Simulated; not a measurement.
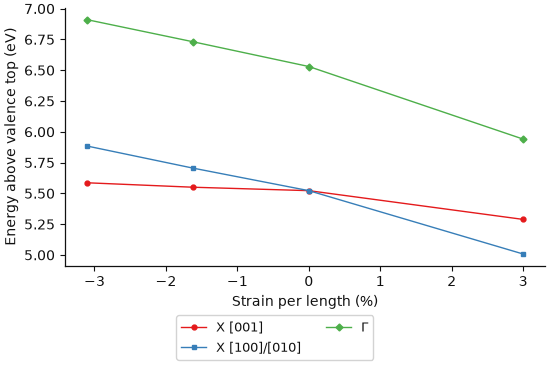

Lowest conduction level at each named k point, counted from the valence-band top at Γ.

System: rocksalt AlN, space group Fm-3m, 2 atoms in the primitive cell, relaxed with r2SCAN; unstrained, cubic a = 4.038 Å. The cell is strained along z with the other two lengths held; symmetry fixes the atoms. Points keep the names of the unstrained cell; those that the strain makes unlike carry their directions on the cubic axes x, y, z. Computed with an electronic-structure code: r2SCAN, built-in PAW set, no spin polarisation, no spin-orbit coupling, 10×10×10 k mesh, 500 eV cutoff.

How does the strain split the X points of the conduction band?

Unstrained, the X points are equivalent. At −3.11 % the lowest conduction level is 5.59 eV at X [001] and 5.89 eV at X [100]/[010] above the valence top, a splitting of 0.30 eV, or 96 meV for each 1 % of strain on average.

The values:
| strain | X [001] (eV) | X [100]/[010] (eV) | Γ (eV) |
| --- | --- | --- | --- |
| −3.11 % | 5.59 | 5.89 | 6.91 |
| −1.62 % | 5.55 | 5.70 | 6.73 |
| 0 % | 5.52 | 5.52 | 6.53 |
| +3 % | 5.29 | 5.01 | 5.94 |

The strain splits the threefold valence top at Γ, and levels count from its highest part. The PAW data sets were made with another functional. LDA, GGA and most meta-GGA functionals understate gaps. The usual form of AlN is wurtzite.

Cost: 4 timed runs behind this (r2SCAN single point; inputs of 2 atoms) took 0.78 to 1.1 s of wall time each, on 4 threads of Arm Neoverse V1 (where recorded). Launch command of the longest: `dft run input.yaml --threads 4 --pin off --max-ram 4608MiB --backend cpu --events-out ev --progress --plain --runs-dir out`. Some hosts were shared, and the program was a development build.
